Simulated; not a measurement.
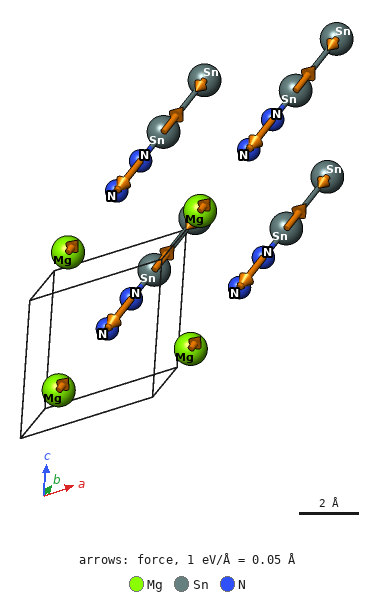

Starting geometry of crystalline MgSn$_{2}$N$_{2}$ (a generated structure, set up in R3m) (coarse preliminary run) with the computed forces as orange arrows. The picture is a ball-and-stick view of the cell of the calculation, repeated 2 × 1 × 2 with one cell outlined, seen slightly off an axis.

Theory: DFT PBE, scalar-relativistic, plane waves, PAW. Settings: plane-wave cutoff 420 eV; k-point mesh 6 × 6 × 6; occupations gaussian; smearing width 0.1 eV; no spin polarisation; cell and atoms relaxed; force threshold 0.04 eV/Å; at most 70 steps.

> Is this structure relaxed? If not, where do the atoms go?

It isn't relaxed: the largest force vector, on an N atom, is 32.67 eV/Å. The final displacements follow the starting forces only in part (cosine between the two patterns 0.62). The Mg atom moves most relative to the cell: 1.14 Å along [1 1 1]. Largest moves by element: Mg 1.14 Å, N 0.95 Å, Sn 0.13 Å. Cell: a = b = c 4.823 → 5.162 Å (+7.0 %), α 67.7° → 63.4°, β 67.7° → 63.4°, γ 67.7° → 63.4°. Volume +13.2 %. Some distances before and after: Mg–Sn 1.960 → 3.185 Å, N–Sn 1.533 → 2.662 Å, Mg–N 3.252 → 2.157 Å, N–N 1.594 → 1.138 Å. New near contacts form: Mg–N (3.25 → 2.16 Å). The space group stays R3m (No. 160). Over 13 accepted moves (16 points after the start) the energy falls by 12.999 eV per cell of the calculation. The largest force component goes from 33 to 0.005 eV/Å. Pressure: 35.12 GPa at the start and 0.01 GPa at the end. The line search rejected the trial step at point 7 of the run, counted from 0. The SCF was repeated twice at an unchanged geometry on a basis and grid sized afresh for the cell, which shifted the energy by 32.4 meV per cell of the calculation at most. Cost: 2.7 min on 1 thread of Intel(R) Xeon(R) Processor @ 2.70GHz, on a shared host, peak memory 0.42 GiB.
